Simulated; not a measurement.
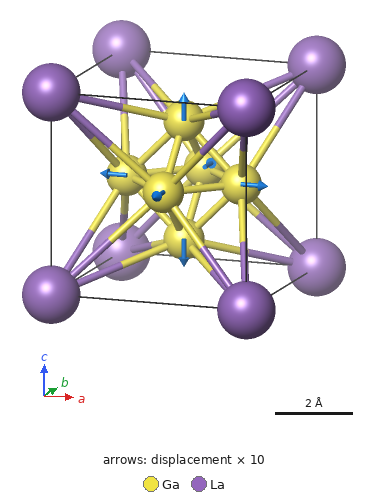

This is a relaxation of crystalline LaGa$_{6}$ (a generated structure, set up in Pm-3m). The starting structure is drawn; blue arrows show the displacements (the part carried along by the change of the cell is left out), magnified 10 times.

A ball-and-stick model of the cell of the calculation, seen slightly off an axis.

The start is a swapped structure.

The calculation used DFT, PAW plane waves, LDA.

Input file:
```yaml
crystal:
  lattice:
    - [5.388277, 0.0, 0.0]
    - [0.0, 5.388277, 0.0]
    - [0.0, 0.0, 5.388277]
  atoms:
    - { symbol: Ga, position: [0.207, 0.5, 0.5] }
    - { symbol: Ga, position: [0.5, 0.207, 0.5] }
    - { symbol: Ga, position: [0.793, 0.5, 0.5] }
    - { symbol: Ga, position: [0.5, 0.793, 0.5] }
    - { symbol: Ga, position: [0.5, 0.5, 0.207] }
    - { symbol: Ga, position: [0.5, 0.5, 0.793] }
    - { symbol: La, position: [0.0, 0.0, 0.0] }
  symmetry: { tolerance: 0.0003 }
kpoints:
  mp_grid: { grid: [6, 6, 6], shift: [0, 0, 0] }
magnetization:
  spin_polarized: false
scf:
  occupations: { method: fermi_dirac }
  lower_state_search: "off"
hamiltonian:
  pseudopotentials: { kind: paw }
  xc: lda
basis:
  ecutwfc: 420
  fft_grid_basis: typed
relax:
  max_steps: 60
  cell: { p_target: 5.0 }
output:
  forces: true
  stress: true
  eigenvalues: true
  bader: true
  populations: true
  elf: true
  write_potential: true
  volumetric_format: npy
  dos:
    e_range: [-12, 8]
    de: 0.05
    projected: { site_lists: { Ga: [Ga], La: [La] } }
  write_density: true
checkpoint:
  read: saved_state
```

Launched with:
```bash
dft run input.yaml --threads 2 --pin off --max-ram 2560MiB --backend cpu --events-out ev --progress --plain --runs-dir out
```

**Atoms of which element are displaced furthest, and by how much?**

Gallium: up to 0.075 Å, against 0.000 Å for lanthanum.

**Describe the change and its energy.**

After 4 accepted moves (5 points after the start) the energy has fallen by 2.360 eV per cell of the calculation. With the target pressure of 5 GPa, the enthalpy E + pV changes by −1.799 eV per cell of the calculation. The largest force component goes from 5.6 to 0.00068 eV/Å. The pressure goes from 18.89 to 5.04 GPa. The SCF was repeated once at an unchanged geometry on a basis and grid sized afresh for the cell, which shifted the energy by 4.8 meV per cell of the calculation at most. The largest moves relative to the cell, 0.075 Å, are those of Ga1, Ga2, Ga3, Ga4, Ga5 and Ga6. Ga1 goes along −a. La stays in place. Cell: a = b = c 5.388 → 5.587 Å (+3.7 %). Volume +11.5 %. Near-neighbour distances that change, for instance: Ga1–Ga2 2.233 → 2.421 Å, Ga1–La7 3.970 → 4.096 Å, Ga1–Ga3 2.231 → 2.163 Å. The space group stays Pm-3m (No. 221). The run took 93 s on 2 threads of Intel(R) Xeon(R) Platinum 8375C CPU @ 2.90GHz (Ice Lake) (shared host), peak memory 0.64 GiB.
